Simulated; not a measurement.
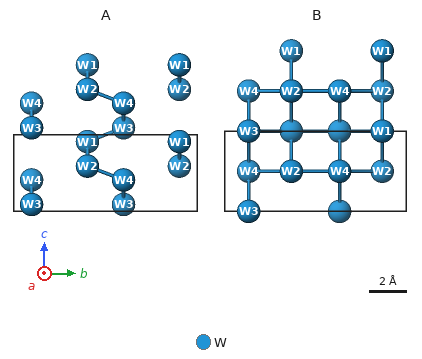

Two geometries of solid W (built on the black phosphorus_64 type) (coarse preliminary run), drawn at one scale. One is the start of a relaxation, the other its converged end. Style: ball-and-stick. Shown: the conventional cell (2 times the calculation's cell), repeated 1 × 1 × 2 with one cell outlined, along the a axis. Lengths and directions refer to the drawn axes.

The calculation used DFT r2SCAN, scalar-relativistic, plane waves, PAW. Settings: plane-wave cutoff 500 eV; k-point mesh 6 × 6 × 4; occupations gaussian; smearing width 0.1 eV; no spin polarisation; cell and atoms relaxed; force threshold 0.04 eV/Å; at most 70 steps.

Q: Which geometry has the lower energy?

A: Structure B is the relaxed one. Case: black phosphorus type (Cmce, No. 64). The largest moves relative to the cell, 0.52 Å, are those of W1, W2, W3 and W4. W3 goes along [0 1 −3]. Cell: a 3.167 → 3.077 Å (−2.8 %), b 10.045 → 9.932 Å (−1.1 %), c 4.190 → 4.384 Å (+4.6 %). Volume +0.5 %. Some distances before and after: W1–W3 3.522 → 2.791 Å, W1–W2 2.075 → 2.678 Å, W1–W2 (another image) 3.260 → 2.678 Å, W1–W3 (another image) 2.108 → 2.638 Å. New near contacts form: W1–W2 (3.26 → 2.68 Å), W1–W3 (3.52 → 2.79 Å), W2–W4 (3.52 → 2.79 Å), W3–W4 (3.26 → 2.68 Å). Bond angles that change, for instance: W2–W1–W2 99.5° → 70.1°, W2–W1–W3 103.4° → 90.0°. The space group (tolerance 0.01 Å) goes from Cmce (No. 64) to Fmmm (No. 69). Over 6 accepted moves (8 points after the start) the energy falls by 17.814 eV per cell of the calculation. The largest force component goes from 13 to 0.0098 eV/Å. Pressure: 118.12 GPa at the start and 0.05 GPa at the end. The line search rejected the trial step at point 5 of the run, counted from 0. The SCF was repeated once at an unchanged geometry on a basis and grid sized afresh for the cell, which shifted the energy by 0.3 meV per cell of the calculation at most.

Limits of the set-up: the k-point mesh may be coarse for a cell with partly filled bands.

Time and hardware: the r2SCAN cell relaxation behind this (4 atoms in its input) needed 21 s on 4 threads (processor not recorded). The program was a development build.
